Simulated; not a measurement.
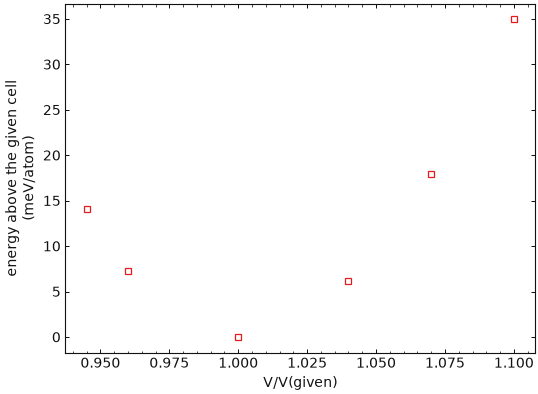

The figure shows the energy above the given cell against V/V(given) for GdCl₃, space group Pm-3m (No. 221) (cell built by us, not taken from a database).

Cell as given: a = 5.365 Å, b = 5.365 Å, c = 5.365 Å, α = 90.00°, β = 90.00°, γ = 90.00°; 4 atoms.

Calculation: plane-wave density functional theory, PAW datasets, Gaussian smearing 0.05 eV: equation of state, the given cell scaled in volume with shape and atoms relaxed at each volume (as far as symmetry leaves them free); third-order Birch-Murnaghan fit. Level: PBE+U, collinear spin. Hubbard U_eff: Gd 6 eV. The state reached is ferromagnetic.

```
     setting     value
     PAW set    soft_2
 wave cutoff    420 eV
      k mesh     4×4×4
symmetry use  detected
```

V(given) is 38.61 Å³/atom.

The points at V/V(given) 0.980 and 1.020 are left out of the plot. What values does the calculation give there?

| V/V(given) | energy above the given cell (meV/atom) |
| --- | --- |
| 0.980 | 1.78 |
| 1.020 | 1.56 |

Note: not tested for a lower state; state of the open shells carried from another run; the potential is rough where the density is thin (voids or gaps).

Timing: 8 of the runs behind this (inputs of 4 atoms) took 5.1 to 28 s of wall time each (median 6.2 s), on 2 threads of Arm Neoverse V2. Launch command: `dft run input.yaml --threads 2 --pin off --max-ram 2662MiB --backend cpu --events-out ev --progress --plain --runs-dir out`. The hosts were shared with other jobs. The program was a development build.
